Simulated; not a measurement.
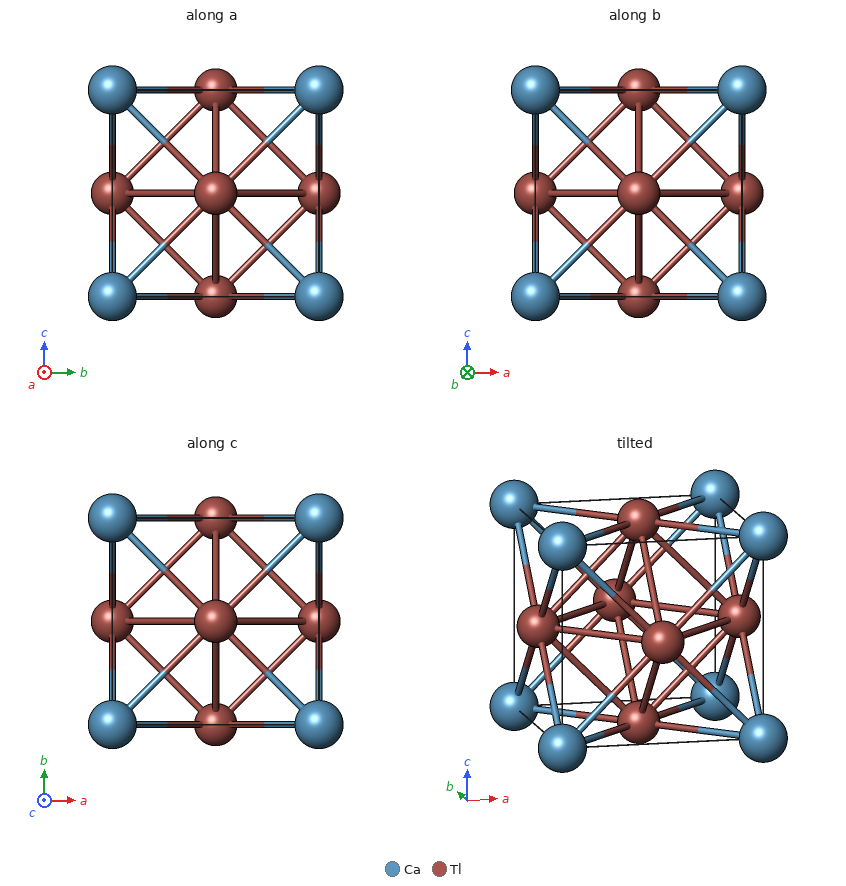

A ball-and-stick picture of a crystal structure, seen along the a axis, along the b axis, along the c axis and slightly off an axis. The wireframe shows the conventional unit cell.

Lattice parameters: a = 4.841 Å, b = 4.841 Å, c = 4.841 Å, α = 90.00°, β = 90.00°, γ = 90.00°.

Q: Give the structure in the form of a table of Wyckoff sites.

A: Space group Pm-3m (No. 221).
| atom | site | x | y | z |
| --- | --- | --- | --- | --- |
| Ca | 1a | 0.0000 | 0.0000 | 0.0000 |
| Tl | 3c | 0.0000 | 0.5000 | 0.5000 |

The model is a generated cell, made by putting these elements into a known structure type (the compound may or may not exist in this form); its atoms and cell weren't optimised. A calculation with the program used it as input.

Timing: the run behind this (4 atoms in its input) took 31 s on one thread (processor not recorded). The program was a development build.
